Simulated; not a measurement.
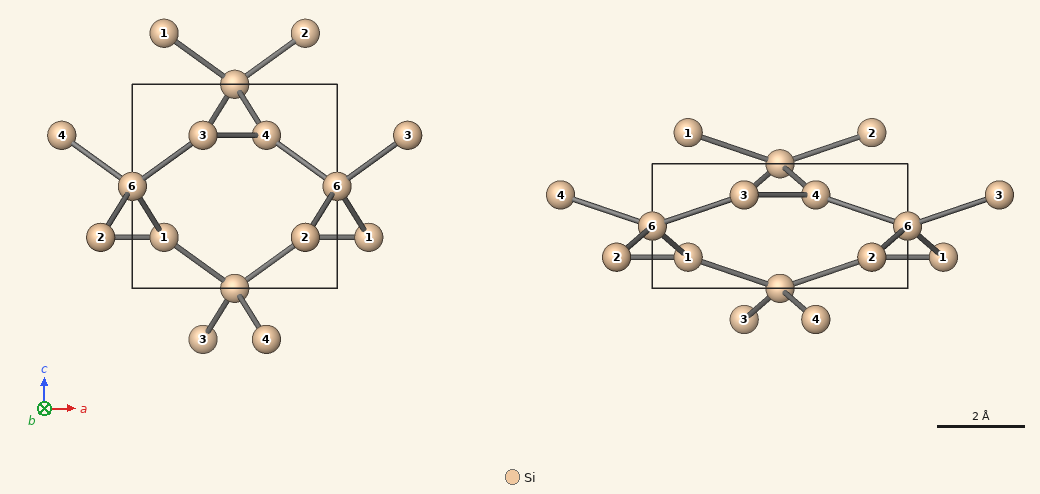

Two geometries of solid Si (a generated structure, set up in P-4n2) (coarse preliminary run), drawn at one scale. One is the start of a relaxation, the other its converged end. A ball-and-stick model of the cell of the calculation, seen along the b axis.

The calculation used DFT PBE, scalar-relativistic, plane waves, PAW. Set-up: plane-wave cutoff 420 eV; k-point mesh 4 × 4 × 4; occupations gaussian; smearing width 0.1 eV; no spin polarisation; cell and atoms relaxed; force threshold 0.04 eV/Å; at most 70 steps.

Question: Which one is relaxed?

Answer: The right one is the relaxed one. The largest moves relative to the cell, 0.12 Å, are those of Si atoms. The volume changes by −5.1 %, with a = b 4.736 → 5.905 Å (+24.7 %), c 4.722 → 2.882 Å (−39.0 %). Among the contacts that change: Si–Si 4.722 → 2.882 Å, Si–Si 2.075 → 2.343 Å, Si–Si 2.145 → 2.391 Å. Bond angles that change, for instance: Si–Si–Si 113.2° → 144.9°, Si–Si–Si 107.6° → 95.2°, Si–Si–Si 145.5° → 134.9°. The space group stays P-4n2 (No. 118). After 13 accepted moves (16 points after the start) the energy has fallen by 4.267 eV per cell of the calculation. The largest force component goes from 1.7 to 0.0021 eV/Å. Pressure: 31.28 GPa at the start and −0.01 GPa at the end. The line search rejected the trial step at point 11 of the run, counted from 0. At 2 points the geometry stayed and the basis and grid were re-selected for the new cell (energy shift of 73.2 meV per cell of the calculation at most each time).

Run time: the PBE cell relaxation behind this (6 atoms in its input) took 46 s of wall time on one thread of Arm Neoverse V2, with a peak memory of 0.31 GiB. Command: `dft run input.yaml --threads 1 --pin off --max-ram 2560MiB --backend cpu --events-out ev --progress --plain --runs-dir out`. The host was shared, and the program was a development build.
